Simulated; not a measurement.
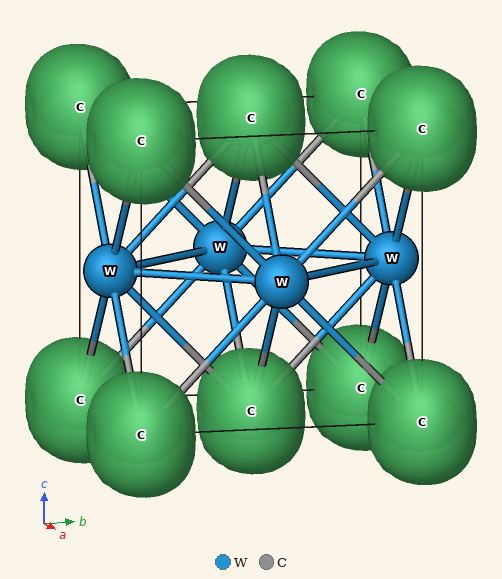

Figure 1: WC. Isosurface of the ELF at 0.7 (green), seen slightly off an axis. Core shells and regions of very low density are left out. Sticks mark near contacts.

Space group Cmmm; a structure from a database of computed crystals, not necessarily the ambient phase; a generated structure, not necessarily the stable one; computed pressure about −32 GPa in this cell.

Computed with Kohn-Sham DFT of a periodic cell, PBE, built-in PAW.

Core electrons are frozen (PAW), and the valence fields are smoothed inside the atomic spheres.

Input file:

```
crystal:
  lattice:
    - [1.64034611, -2.1180379, 0.0]
    - [1.64034611, 2.1180379, 0.0]
    - [0.0, 0.0, 4.3094211]
  atoms:
    - { symbol: W, position: [0.5, 0.5, 0.5] }
    - { symbol: C, position: [0.0, 0.0, 0.0] }
hamiltonian:
  xc: pbe
  pseudopotentials: { kind: paw }
kpoints:
  mp_grid: { grid: [10, 10, 6] }
scf:
  occupations: { method: gaussian, width: 0.03 }
output:
  forces: true
  stress: true
  eigenvalues: true
  write_density: true
  write_potential: true
  elf: true
  volumetric_format: npy
```

Launched as:

```sh
dft run input.yaml --threads 2 --pin off --max-ram 5632MiB --backend cpu --events-out ev --progress --plain --runs-dir out
```

Below, planes, directions and counts refer to the conventional cell (a = 3.28 Å, b = 4.24 Å, c = 4.31 Å, α = 90.00°, β = 90.00°, γ = 90.00°).

> Where are the electrons localised?

The surface consists of two regions wrapped around C (the valence shell of each), counted in one cell of 4 atoms. Any copies at cell faces, edges or corners count once.

Values along the shortest contacts:
W–W (2.68 Å): the ELF is about 0.45 at the midpoint. W–C (2.71 Å): the ELF is about 0.25 at the midpoint; no localised pair shows between them.

> Does the calculation make it a metal, or give it a gap?

It has no gap at the Fermi level at this level of theory.

Cost: the PBE single point behind this (2 atoms in its input) needed 0.93 s of wall time on 2 threads of Intel Xeon 6975P-C (Granite Rapids), with a peak memory of 0.38 GiB. The host was shared, so the time is rough. The program was a development build.
